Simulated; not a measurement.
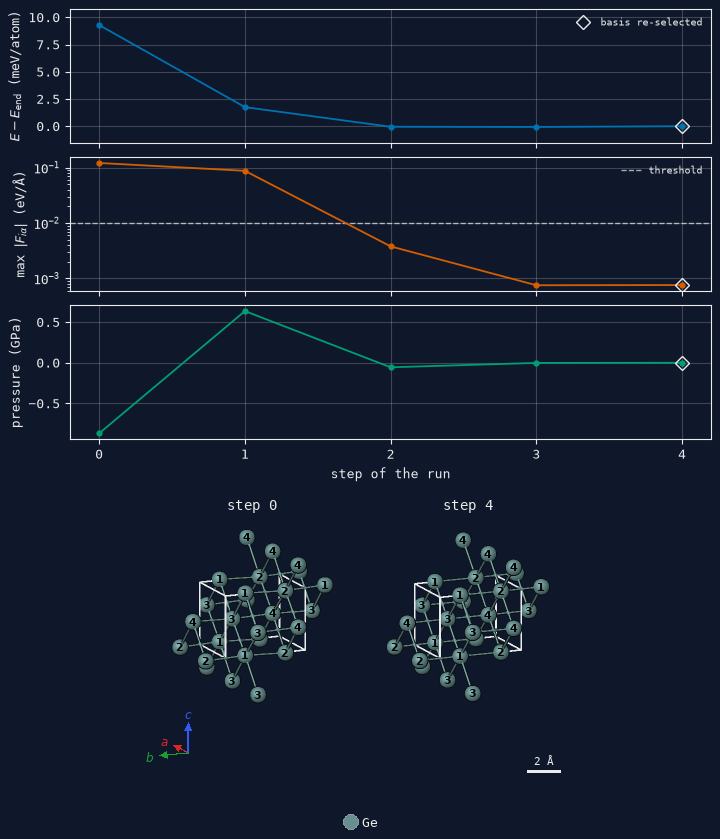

First and last geometry of a relaxation of crystalline Ge (a generated structure, set up in Pnma), with the history of the run. Style: ball-and-stick. Shown: the cell of the calculation, from a free direction.

Method: DFT PBE, scalar-relativistic, plane waves, PAW. (plane-wave cutoff 420 eV; k-point mesh 12 × 10 × 12; occupations gaussian; smearing width 0.1 eV; no spin polarisation; cell and atoms relaxed; force threshold 0.01 eV/Å; at most 80 steps)

> Read the history and describe the run.

It converged. The largest moves relative to the cell, 0.041 Å, are those of Ge1, Ge2, Ge3 and Ge4. Ge3 goes along +c. The volume changes by −1.8 %, with a 3.905 → 3.835 Å (−1.8 %), b 5.315 → 5.416 Å (+1.9 %), c 3.910 → 3.836 Å (−1.9 %). Among the contacts that change: Ge1–Ge3 2.822 → 2.712 Å, Ge1–Ge2 2.659 → 2.709 Å, Ge1–Ge3 (another image) 2.705 → 2.712 Å. Bond angles that change, for instance: Ge3–Ge1–Ge3 92.4° → 90.0°, Ge3–Ge1–Ge3 177.6° → 180.0°, Ge3–Ge1–Ge3 87.6° → 90.0°. The space group (tolerance 0.01 Å) goes from Pnma (No. 62) to Cmcm (No. 63). The energy falls by 9.3 meV per atom in 3 accepted moves (4 points after the start). Largest force component: 0.12 eV/Å at the start, 0.00076 eV/Å at the end. Pressure: −0.87 GPa at the start and 0.00 GPa at the end. At 1 point the geometry stayed and the basis and grid were re-selected for the new cell (energy shift of 0.1 meV per atom at most each time). The run took 4 min on 1 thread of Arm Neoverse V1, on a shared host, peak memory 0.78 GiB.
